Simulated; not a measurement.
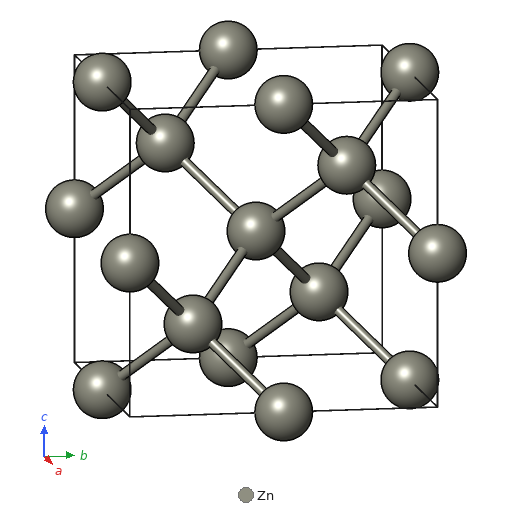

System: Zn, space group Fd-3m (No. 227). The picture shows the conventional cell.

The given structure:
```cif
data_structure
_symmetry_space_group_name_H-M 'P 1'
_symmetry_Int_Tables_number 1
_cell_length_a 4.0211
_cell_length_b 4.0211
_cell_length_c 4.0211
_cell_angle_alpha 60.000
_cell_angle_beta 60.000
_cell_angle_gamma 60.000
_cell_volume 45.98
loop_
_atom_site_label
_atom_site_type_symbol
_atom_site_fract_x
_atom_site_fract_y
_atom_site_fract_z
_atom_site_occupancy
Zn1 Zn 0.12500 0.12500 0.12500 1
Zn2 Zn 0.87500 0.87500 0.87500 1
```

Method: plane-wave DFT, scalar-relativistic PAW made under PBE with cores redone for the functional, no dispersion; the given relaxed cell is scaled uniformly, energy at zero smearing counts from the unscaled cell, pressure at the given Fermi-Dirac smearing is positive in compression. Level: r2SCAN, no spin polarisation.

wave cutoff 500 eV; smearing width 0.1 eV; k mesh 11×11×11.

V(given) is 22.99 Å³/atom.

Describe the result: the energy change per atom and pressure against V/V(given). The V/V(given) takes the values 0.88, 0.92, 0.96, 1.00, 1.04, 1.08, 1.12.

A third-order Birch–Murnaghan fit gives V0 = 22.94 Å³/atom, B0 = 34.5 GPa and B′ = 5.4. The energy change per atom is 44.89 meV at V/V(given) 0.88 and 28.97 meV at 1.12; the lowest computed point is at V/V(given) 1.00 (0.00 meV). The pressure falls from 6.12 GPa at V/V(given) 0.88 to −2.88 GPa at 1.12, and changes sign near 1.00.

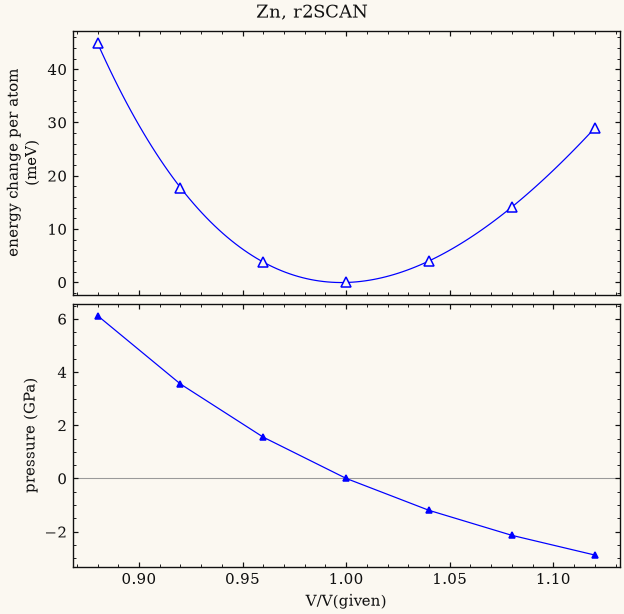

Timing: 7 timed runs behind this (r2SCAN equation of state; inputs of 2 atoms) took 6.6 to 12 s of wall time each (median 8.7 s), on one thread of Intel Xeon Platinum 8259CL (Skylake/Cascade Lake). Launch command: `dft run input.yaml --threads 1 --pin off --max-ram 3584MiB --backend cpu --events-out ev --progress --plain --runs-dir out`. The hosts were shared with other jobs. The program was a development build.
